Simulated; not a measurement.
Structure (in its standard cell), the geometry relaxed with DFT, revPBE, plane waves (420 eV) with PAW, scalar-relativistic; the starting structure was generated, so it need not be a known form of this composition:

```cif
data_structure
_symmetry_space_group_name_H-M 'Fm-3m'
_symmetry_Int_Tables_number 225
_cell_length_a 4.8430
_cell_length_b 4.8430
_cell_length_c 4.8430
_cell_angle_alpha 90.000
_cell_angle_beta 90.000
_cell_angle_gamma 90.000
_cell_volume 113.59
loop_
_atom_site_label
_atom_site_type_symbol
_atom_site_symmetry_multiplicity
_atom_site_Wyckoff_symbol
_atom_site_fract_x
_atom_site_fract_y
_atom_site_fract_z
_atom_site_occupancy
In1 In 4 a 0.00000 0.00000 0.00000 1
```

Q: What does the kinematic electron diffraction pattern along [211] look like at 200 kV (B = 0.3 Å²)?

A: The spots form a rectangular net whose two shortest vectors correspond to d = 2.80 Å and 1.71 Å, 90.0° apart. They are -1 1 1 and 0 -2 2. The pattern has symmetry 2mm. The lattice centring (F) removes all reflections that break h + k = 2n, h + l = 2n.

Strongest reflections with d > 0.80 Å, one of each family (|F|² from tabulated Gaussian fits of the electron scattering factors, times a small damping for the curvature of the Ewald sphere):

```tsv
hkl	d (Å)	I (strongest = 100)
1 -1 -1	2.796	100
0 2 -2	1.712	44
1 1 -3	1.460	31
2 -2 -2	1.398	28
2 0 -4	1.083	15
3 -3 -3	0.932	10
```

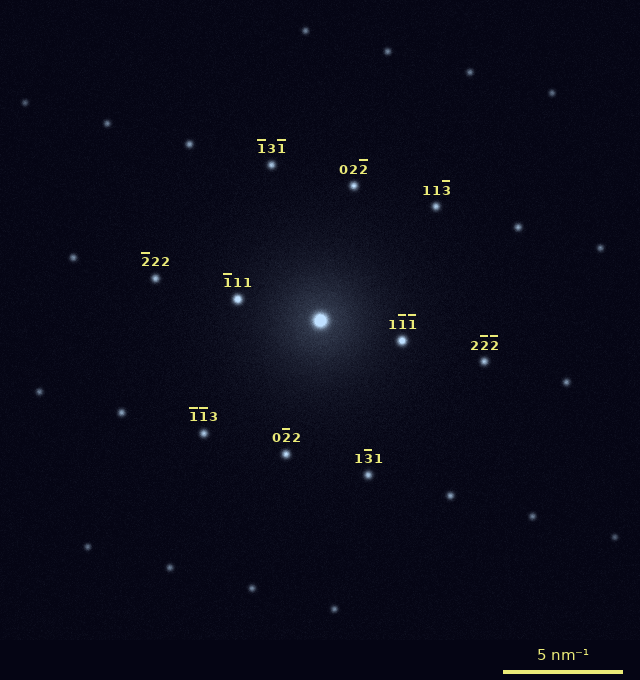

Calculated pattern, seen from the source side with [211] pointing towards the source.

The revPBE relaxation behind this took 2.9 s on 2 threads (processor not recorded). The program was a development build.
